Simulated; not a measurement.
**MgO: geometry relaxation**

MgO (P6₃/mmc, 4 atoms in the cell), computed with DFT PBE, scalar-relativistic, plane waves, PAW, no spin polarisation.

The structure was made by a generator, so it may or may not be a known phase.

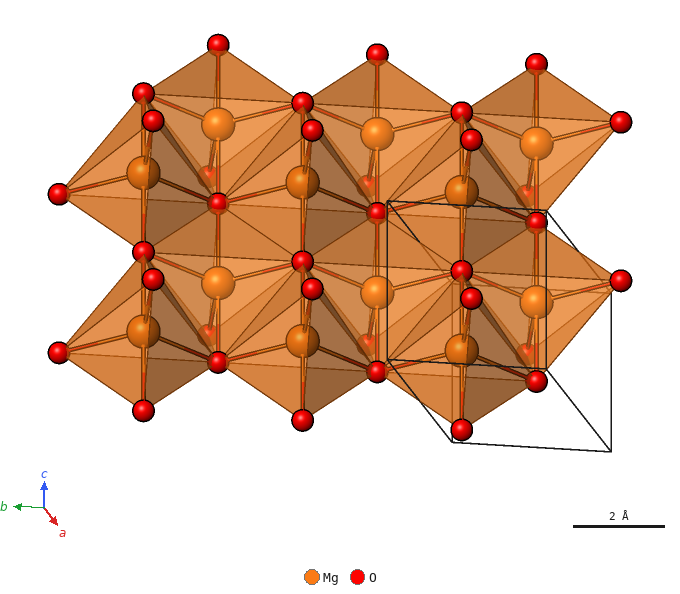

Figure 1. The structure as given in the input (polyhedral view of the cell of the calculation, repeated 1 × 3 × 2, seen at an oblique angle; polyhedra are completed across the faces of the cell).

Summary:

| quantity | value |
| --- | --- |
| outcome | converged |
| space group (tolerance 0.01 Å) | P6₃/mmc (194) |
| electrons treated | 32 |
| free energy | −4988.1392 eV |
| Fermi energy | 7.500 eV |
| gap on the k-point mesh | 3.28 eV |
| pressure | 0.01 GPa |
| final volume | 45.49 Å³ |
| largest force (length of the vector) at the end | under 0.001 eV/Å |
| final cell | a = 3.521 Å, b = 3.521 Å, c = 4.237 Å, α = 90.00°, β = 90.00°, γ = 120.00° |
| hardware | 1 thread of Intel Xeon (Sapphire Rapids), 192 GiB of memory available, shared host |
| wall time | 8.9 s |
| peak memory | 0.36 GiB |

Input:
```yaml
crystal:
  lattice:
    - [3.5209197276, 0.0, 0.0]
    - [-1.7604598638, 3.0492059288, 0.0]
    - [0.0, 0.0, 4.2370794744]
  atoms:
    - { symbol: Mg, position: [0.6666666667, 0.3333333333, 0.75] }
    - { symbol: Mg, position: [0.3333333333, 0.6666666667, 0.25] }
    - { symbol: O, position: [0.6666666667, 0.3333333333, 0.25] }
    - { symbol: O, position: [0.3333333333, 0.6666666667, 0.75] }
basis:
  ecutwfc: 420
kpoints:
  mp_grid: { grid: [9, 9, 6] }
hamiltonian:
  xc: pbe
scf:
  occupations: { method: gaussian, width: 0.02 }
output:
  forces: true
  stress: true
  eigenvalues: true
  write_density: true
  write_potential: true
  elf: true
  volumetric_format: npy
relax:
  adjacent_minimum: "off"
  f_tol: 0.01
  max_steps: 80
  cell: { stress_tol: 0.05 }
```

Launch command:
```bash
dft run input.yaml --threads 1 --pin off --max-ram 2048MiB --backend cpu --events-out ev --progress --plain --runs-dir out
```

What the program printed:
```
Engine: dft, x86_64-unknown-linux-gnu
Pseudopotentials: kind: paw
Pseudopotential: Mg, paw, valence charge 10, recommended cutoff 420 eV (normal), Mg.paw
Pseudopotential: O, paw, valence charge 6, recommended cutoff 420 eV (normal), O.paw
Functional definition: PBE
  parameter kappa = 0.804
  parameter beta = 0.06672455060314922
  exchange = pbe_x(kappa = kappa, mu = beta*pi^2/3)
  correlation = pbe_c(beta = beta)
Crystal: 4 atoms, lattice volume = 45.489 Å³
Basis set: ecut = 420 eV, 909 PW (Γ), exchange–correlation on 48×48×60 points (8 copies of the dense FFT grid, shifted against one another)
Bands: 20, of which v1, the nominal top of the filled ones, is band 16 counted from 1 (15 counted from 0)
Symmetry: 24 space group operations
Space group: P63/mmc (ITA 194), of the structure as read, at distance tolerance 3.6e-5 Å
k-points: 48 of 486
Non-local potential: Mg, projectors of the file, l = 0: 3, l = 1: 2, l = 2: 1
Non-local potential: O, projectors of the file, l = 0: 2, l = 1: 2, l = 2: 1
PAW form: soft (Blöchl's): semilocal exchange-correlation on the pseudo side does not see the compensation charge
PAW one-centre angular grid: Mg, 110 points (default); XC on 64 Gauss nodes
PAW one-centre angular grid: O, 110 points (default); XC on 64 Gauss nodes
Initial density: superposition of atomic densities (neutral atoms: chi_scale 0, normalization atom), corrected by the library's trained network
Initial wavefunctions: pseudopotential atomic-orbital guess
Functional: x = pbe(κ = 0.804, μ = 0.2195149727645171), c = pbe(β = 0.06672455060314922)
SCF iter   1: F=—  HF=-4988.138382 eV  |F-HF|=—  |Δ(HF+E_count)|=         —  Δρ=1.14e-3  dr2=2.67e-4  ethr=1.77e-3  ⟨swp⟩=6.0  Hψ=4480  notcnv=0
preconditioner: auto → Resta (q_TF=auto, 2.573 Å⁻¹)  ε∞=3.2  [insulator: Δε(μ)=3.272 eV  Ē_g=14.729 eV  σ=0.020 eV  W_gap=1.00  n_scr=20 (ndim 8)  ℏωp=22.0 eV  f_vac=0.063  D(μ)=0.00/eV (n_scr^D=0)  ε∞_Penn≈3.2]
SCF iter   2: F=—  HF=-4988.138542 eV  |F-HF|=—  |Δ(HF+E_count)|=   1.60e-4  Δρ=5.70e-4  dr2=7.40e-5  ethr=8.36e-7  ⟨swp⟩=2.2  Hψ=2309  notcnv=0
SCF iter   3: F=—  HF=-4988.139177 eV  |F-HF|=—  |Δ(HF+E_count)|=   6.35e-4  Δρ=2.61e-4  dr2=2.09e-5  ethr=2.31e-7  ⟨swp⟩=3.0  Hψ=1894  notcnv=0
SCF iter   4: F=—  HF=-4988.139207 eV  |F-HF|=—  |Δ(HF+E_count)|=   3.03e-5  Δρ=4.58e-5  dr2=6.44e-7  ethr=6.52e-8  ⟨swp⟩=2.4  Hψ=1568  notcnv=0
SCF iter   5: F=—  HF=-4988.139208 eV  |F-HF|=—  |Δ(HF+E_count)|=   4.09e-7  Δρ=3.92e-5  dr2=4.58e-7  ethr=2.01e-9  ⟨swp⟩=2.0  Hψ=1728  notcnv=0
SCF iter   6: F=-4988.139207 eV  HF=-4988.139207 eV  |F-HF|=2.05e-8  |Δ(HF+E_count)|=   7.33e-8  Δρ=5.13e-6  dr2=1.16e-8  ethr=3.13e-10  ⟨swp⟩=6.9  Hψ=5933  notcnv=0
SCF 1 converged in 6 iterations: F = -4988.139207 eV  dr2 = 1.16e-8
  greatest PAW one-centre occupation: 1.000 electrons in one spin orbital (limit 2), on the Mg atom at site 1 (counted from 0), in its partial waves of l = 0
relax step   1: F+E_penalty+E_count = -4988.13920749 eV  Δ(F+E_penalty+E_count) = +0.000e0 eV  max|allowed force component| = 3.701e-17 eV/Å  Δτ_max = 0.0000 Å  P = +0.021 GPa  Ω = 45.489 Å³  (6 SCF iters, dr2 threshold 1.00e-7 eV, accepted)
Crystal: 4 atoms, lattice volume = 45.493 Å³
Initial density: handed on by an earlier stage of this run
Initial wavefunctions: those handed on with the density
iter 1 solved again at ethr=1.98e-10 eV; its pass at ethr=3.10e-3 eV (dr2=6.34e-8 eV) is discarded
SCF iter   1: F=—  HF=-4988.138664 eV  |F-HF|=—  |Δ(HF+E_count)|=         —  Δρ=1.97e-5  dr2=6.32e-8  ethr=1.98e-10  ⟨swp⟩=2.0  Hψ=4996  notcnv=0
preconditioner: auto → Resta (q_TF=auto, 2.573 Å⁻¹)  ε∞=3.2  [insulator: Δε(μ)=3.279 eV  Ē_g=14.729 eV  σ=0.020 eV  W_gap=1.00  n_scr=20 (ndim 8)  ℏωp=22.0 eV  f_vac=0.064  D(μ)=0.00/eV (n_scr^D=0)  ε∞_Penn≈3.2]
SCF iter   2: F=—  HF=-4988.139198 eV  |F-HF|=—  |Δ(HF+E_count)|=   5.35e-4  Δρ=9.54e-6  dr2=1.12e-8  ethr=1.98e-10  ⟨swp⟩=3.3  Hψ=2331  notcnv=0
SCF iter   3: F=-4988.139198 eV  HF=-4988.139198 eV  |F-HF|=7.74e-9  |Δ(HF+E_count)|=   6.86e-9  Δρ=5.63e-6  dr2=3.92e-9  ethr=2.79e-11  ⟨swp⟩=7.6  Hψ=5225  notcnv=0
SCF 2 converged in 3 iterations: F = -4988.139198 eV  dr2 = 3.92e-9
relax step   2: F+E_penalty+E_count = -4988.13919831 eV  Δ(F+E_penalty+E_count) = +9.184e-6 eV  max|allowed force component| = 3.238e-17 eV/Å  Δτ_max = 0.0000 Å  P = +0.012 GPa  Ω = 45.493 Å³  energy of the carried Pulay correction = -1.018e-5 eV  (3 SCF iters, dr2 threshold 8.94e-9 eV, accepted)
Initial wavefunctions: pseudopotential atomic-orbital guess (no wavefunctions were taken with the density)
iter 1 solved again at ethr=4.89e-8 eV; its pass at ethr=3.10e-3 eV (dr2=1.56e-5 eV) is discarded
SCF iter   1: F=—  HF=-4988.138691 eV  |F-HF|=—  |Δ(HF+E_count)|=         —  Δρ=1.26e-5  dr2=2.00e-8  ethr=4.89e-8  ⟨swp⟩=4.1  Hψ=7073  notcnv=0
SCF iter   2: F=—  HF=-4988.139225 eV  |F-HF|=—  |Δ(HF+E_count)|=   5.35e-4  Δρ=1.13e-5  dr2=1.35e-8  ethr=6.26e-11  ⟨swp⟩=3.0  Hψ=2496  notcnv=0
SCF iter   3: F=—  HF=-4988.139225 eV  |F-HF|=—  |Δ(HF+E_count)|=   6.22e-9  Δρ=8.10e-6  dr2=6.38e-9  ethr=4.23e-11  ⟨swp⟩=2.0  Hψ=1557  notcnv=0
SCF iter   4: F=—  HF=-4988.139225 eV  |F-HF|=—  |Δ(HF+E_count)|=   1.22e-8  Δρ=2.60e-6  dr2=9.14e-10  ethr=1.99e-11  ⟨swp⟩=2.0  Hψ=1694  notcnv=0
SCF iter   5: F=—  HF=-4988.139225 eV  |F-HF|=—  |Δ(HF+E_count)|=   1.62e-9  Δρ=5.80e-7  dr2=1.07e-10  ethr=2.85e-12  ⟨swp⟩=2.0  Hψ=1728  notcnv=0
SCF iter   6: F=-4988.139225 eV  HF=-4988.139225 eV  |F-HF|=1.55e-11  |Δ(HF+E_count)|=  3.37e-11  Δρ=2.36e-7  dr2=1.20e-11  ethr=1.00e-12  ⟨swp⟩=5.5  Hψ=3891  notcnv=0
SCF 3 converged in 6 iterations: F = -4988.139225 eV  dr2 = 1.20e-11
relax step   3: F+E_penalty+E_count = -4988.13922544 eV  Δ(F+E_penalty+E_count) = -2.713e-5 eV  max|allowed force component| = 1.485e-16 eV/Å  Δτ_max = 0.0000 Å  P = +0.012 GPa  Ω = 45.493 Å³  stress off target by 4.36e-2 GPa  SCF on the basis re-selected at this cell (its energy is not comparable with the rows above)  (6 SCF iters)
```

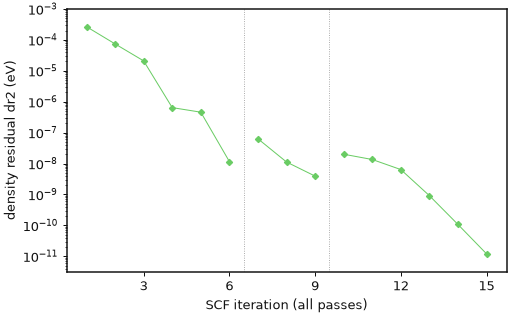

Figure 2. Convergence of the self-consistent field: density residual dr2 against the SCF iteration. The dotted lines part the SCF passes of the relaxation: geometry steps, rejected trials and re-solves on a re-selected basis. The passes take 6, 3 and 6 iterations.

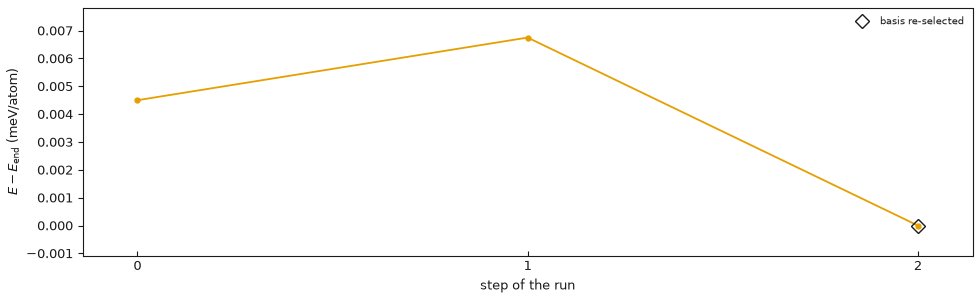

Figure 3. Progress of the relaxation, step by step (the first geometry is step 0 here and step 1 in the log). The atoms keep their places (all moves are under 0.005 Å). The cell stays as it was. The space group stays P6_3/mmc (No. 194). Over 1 geometry step the energy rises by next to nothing (0.0 meV per atom). All forces vanish by symmetry, so only the cell relaxes. The pressure goes from 0.02 to 0.01 GPa. A last SCF at the same geometry on a re-selected plane-wave basis shifts the energy by next to nothing (0.0 meV per atom). (Atoms are counted from 1 in the order of the input.)

```
basis re-selected at this cell: Δ(F+E_penalty+E_count) = -2.713e-5 eV, ΔP = +0.000 GPa vs the last step (what re-selecting the basis moved, of the pressure what is left beyond the Pulay correction that the steps carried, after the strain that the cell walked since its last selection, with what the two solves' SCF thresholds leave and, on support functions, any second-order correction that the steps lacked; it is no measure of the basis error at this ecutwfc). This SCF's stress stands 4.36e-2 GPa from its target on what of the cell is left free (relax.cell.stress_tol is 5.00e-2 GPa) and its largest allowed force component is 1.48e-16 eV/Å (relax.f_tol is 1.00e-2 eV/Å): within both
SCF converged after 6 iterations
Free energy (F): -4988.139225 eV
Harris-Foulkes:  -4988.139225 eV  (|F-HF|=1.55e-11)
Internal energy: -4988.139225 eV  (E = F + TS)
E sigma→0 (E₀):  -4988.139225 eV
Fermi energy:    7.499615 eV
--- Per-component energies (eV) ---
  E_band       = -657.791094
  E_kinetic    = 508.678945
  E_local      = -3684.232617  (includes V_loc(G=0)·N_el)
  E_nonlocal   = 285.740674
  E_hartree    = 1312.651374
  E_xc         = -209.329737
  E_vxc        = -268.097744  (∫ρ·V_xc dr)
  E_paw        = -900.100694  (= ΣΔE_a)
  E_vpaw       = -125.188068  (= ΣTr[D̂ρ^β])
  E_aug_tail   = 0.004996  (compensation charges beyond the density's cutoff)
  E_ewald      = -2301.552167
  E_smearing   = -0.000000  (= −TS)
  E_closure    = 0.000000  (closes the sum)
  Σ components = -4988.139225   (vs F -4988.139225, Δ=0.00e0)
--- Forces (eV/Å), atoms counted from 1 ---
  atom   1  Mg     0.00000000     0.00000000     0.00000000
  atom   2  Mg    -0.00000000    -0.00000000     0.00000000
  atom   3  O      0.00000000     0.00000000     0.00000000
  atom   4  O     -0.00000000    -0.00000000     0.00000000
  max |Σ_I F_I| component: 9.83e-18 eV/Å
--- Stress (GPa, compression-positive) ---
       -0.003878       0.000000       0.000000
       -0.000000      -0.003878       0.000000
        0.000000       0.000000       0.043641
  P = ⅓ Tr σ = 0.0120 GPa (0.120 kbar)
--- Band table (eV; the first three rows and the last of 48) ---
  k-point 0: bands = ["-66.5197", "-66.5093", "-33.3023", "-33.2855", "-33.2855", "-33.2619", "-33.2619", "-33.2363", "-10.9264", "-9.6230", "2.3519", "4.1990", "4.1990", "5.0898", "5.0898", "5.8600", "9.1392", "15.0808", "17.8152", "18.2308"]
  k-point 1: bands = ["-66.5190", "-66.5100", "-33.2984", "-33.2839", "-33.2839", "-33.2634", "-33.2634", "-33.2412", "-10.8375", "-9.7069", "2.4691", "4.2549", "4.2549", "5.0261", "5.0261", "5.3595", "9.6872", "14.5972", "18.1444", "18.1444"]
  k-point 2: bands = ["-66.5171", "-66.5119", "-33.2873", "-33.2796", "-33.2796", "-33.2677", "-33.2677", "-33.2543", "-10.5948", "-9.9399", "2.8436", "4.4031", "4.4091", "4.4091", "4.8545", "4.8545", "10.8314", "13.4809", "18.1722", "18.1722"]
  k-point 47: bands = ["-66.5138", "-66.5138", "-33.3105", "-33.3105", "-33.2811", "-33.2811", "-33.2452", "-33.2452", "-9.9470", "-9.9470", "2.3779", "2.3779", "3.4825", "3.4825", "5.4953", "5.4953", "13.9137", "13.9137", "16.4510", "16.4510"]
--- Relaxed structure (2 steps of the walk, 2 accepted, 1 SCFs on fresh bases) ---
  F+E_penalty+E_count = -4988.13922544 eV   max|allowed force component| = 1.485e-16 eV/Å   (the final SCF, on the basis selected at the relaxed cell)
  cell:  # Å, volume = 45.4926 Å³
    - [3.52092434967201, 0.0, 0.0]
    - [-1.760462174836005, 3.0492099316191643, 0.0]
    - [0.0, 0.0, 4.237370318645545]
  atoms:
    - { symbol: Mg, position: [0.6666666666666666, 0.3333333333333333, 0.7499999999999999] }
    - { symbol: Mg, position: [0.3333333333333333, 0.6666666666666666, 0.25] }
    - { symbol: O, position: [0.6666666666666666, 0.3333333333333333, 0.25] }
    - { symbol: O, position: [0.3333333333333333, 0.6666666666666666, 0.7499999999999999] }
```

Trajectory as extended XYZ (Å, eV, eV/Å), 3 frames, from step=1 to step=3:
```
4
Lattice="3.5209 0.0000 0.0000 -1.7605 3.0492 0.0000 0.0000 0.0000 4.2371" Properties=species:S:1:pos:R:3:forces:R:3 step=1 energy=-4988.13921 pressure_GPa=0.02
Mg    1.7605    1.0164    3.1778    0.0000   0.0000   0.0000
Mg    0.0000    2.0328    1.0593    0.0000   0.0000   0.0000
O     1.7605    1.0164    1.0593    0.0000   0.0000   0.0000
O     0.0000    2.0328    3.1778    0.0000   0.0000   0.0000
4
Lattice="3.5209 0.0000 0.0000 -1.7605 3.0492 0.0000 0.0000 0.0000 4.2374" Properties=species:S:1:pos:R:3:forces:R:3 step=2 energy=-4988.13920 pressure_GPa=0.01
Mg    1.7605    1.0164    3.1780    0.0000   0.0000   0.0000
Mg    0.0000    2.0328    1.0593    0.0000   0.0000   0.0000
O     1.7605    1.0164    1.0593    0.0000   0.0000   0.0000
O     0.0000    2.0328    3.1780    0.0000   0.0000   0.0000
4
Lattice="3.5209 0.0000 0.0000 -1.7605 3.0492 0.0000 0.0000 0.0000 4.2374" Properties=species:S:1:pos:R:3:forces:R:3 step=3 energy=-4988.13922 pressure_GPa=0.01
Mg    1.7605    1.0164    3.1780    0.0000   0.0000   0.0000
Mg    0.0000    2.0328    1.0593    0.0000   0.0000   0.0000
O     1.7605    1.0164    1.0593    0.0000   0.0000   0.0000
O     0.0000    2.0328    3.1780    0.0000   0.0000   0.0000
```

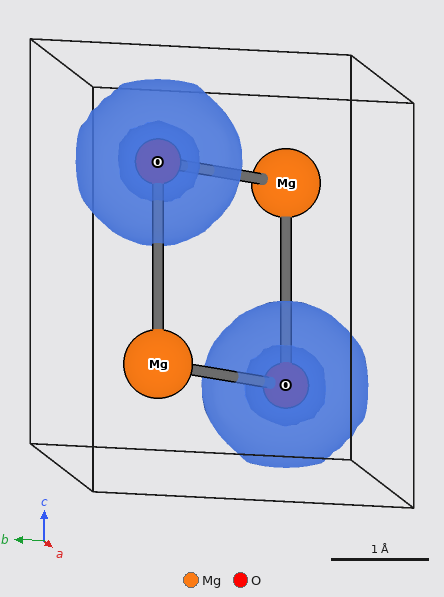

Figure 4. Isosurface of the electron localisation function at 0.75 (blue), seen at an oblique angle. Core shells and regions of very low density are left out. Sticks mark near contacts. The outline is the cell set on symmetry axes. Along the contacts the grid gives the following. Mg–O (2.03 Å): the ELF is about 0.35 at the midpoint. Mg–O (2.12 Å): the ELF is about 0.35 at the midpoint. In a PAW calculation such maps are meaningful between the atoms, not at the nuclei.

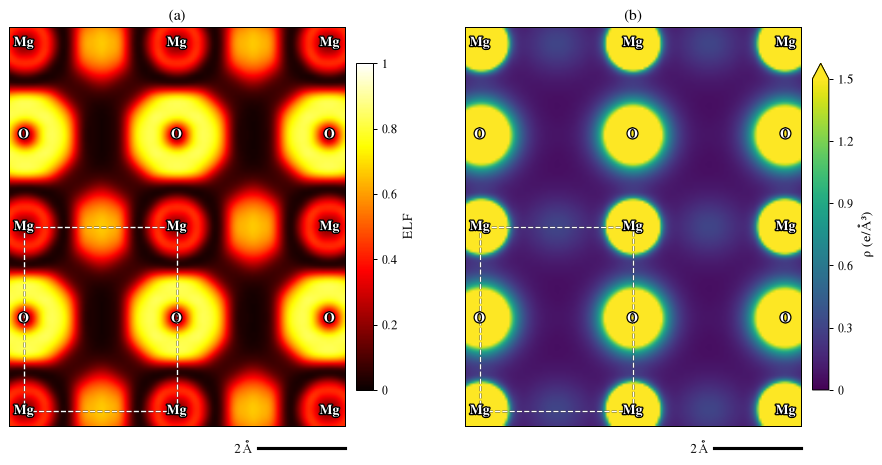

Figure 5. (a) electron localisation function; (b) valence charge density (pseudo) on the (010) plane of the conventional cell. Atoms in the plane: Mg and O. Mg–O (2.12 Å): the density is about 0.32 e/Å³ at the midpoint; the ELF is about 0.35 at the midpoint. Away from the nuclei the density in this plane falls to 0.06 e/Å³ at its lowest.

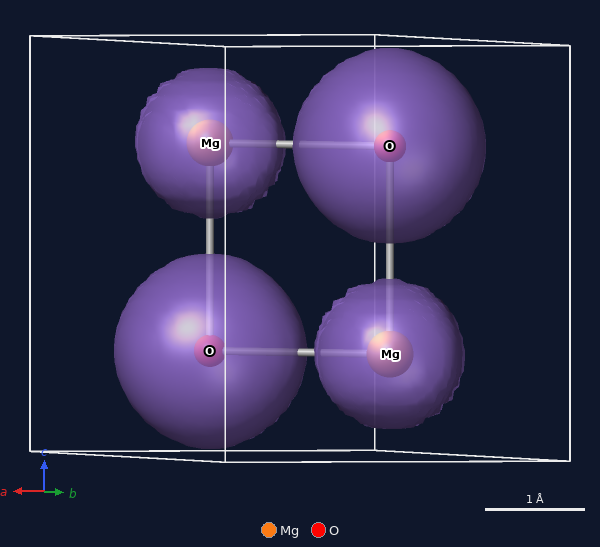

Figure 6. Isosurface of the valence charge density (pseudo) at 0.4 e/Å³ (purple), seen at an oblique angle. Sticks mark near contacts. The outline is the cell set on symmetry axes. At this value the density breaks into separate islands; it holds about 85 % of the electrons treated as valence (semicore included). It is pinched off along the Mg–O (2.03 Å) and Mg–O (2.12 Å) contacts. On the grid the lowest density along these lines, outside the cores, is 0.33 e/Å³ (Mg–O, 2.03 Å) and 0.28 e/Å³ (Mg–O, 2.12 Å).
